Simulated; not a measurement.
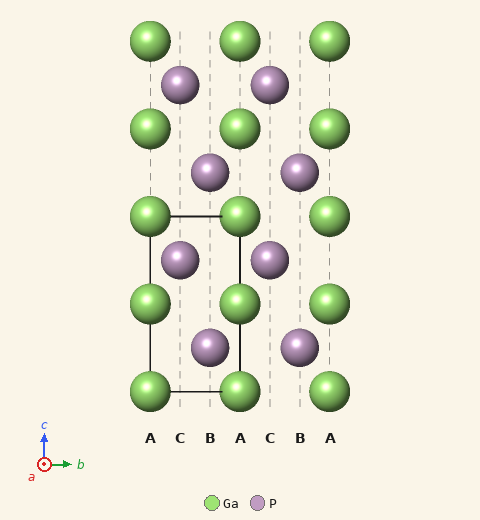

The picture looks along a close-packed row of the hexagonal mesh; c points upwards. The dashed lines mark the three columns A (0, 0), B (1/3, 2/3) and C (2/3, 1/3). The sequence starts with the first layer at or above the cell's origin.

GaP (space group P6_3/mmc, No. 194). Coordinates: coordinates from a relaxation with the program, DFT PBE, scalar-relativistic, plane waves, PAW; the starting structure was generated, so it need not be a known form of this composition.

Q: Read off the stacking sequence over one period.

A: Ga(A) – P(B) – Ga(A) – P(C) (four layers in 6.12 Å).

Q: How are the P layers alone stacked?

A: P layers alone: BC, the hexagonal close-packed type.

Q: Which positions between or in the P layers do the other atoms fill?

A: Ga: two octahedral sites, counted in one hexagonal cell.

Time and hardware: the PBE cell relaxation behind this (4 atoms in its input) took 57 s (wall time) on one thread of Arm Neoverse V1, with a peak memory of 0.45 GiB. The host was shared, and the program was a development build.
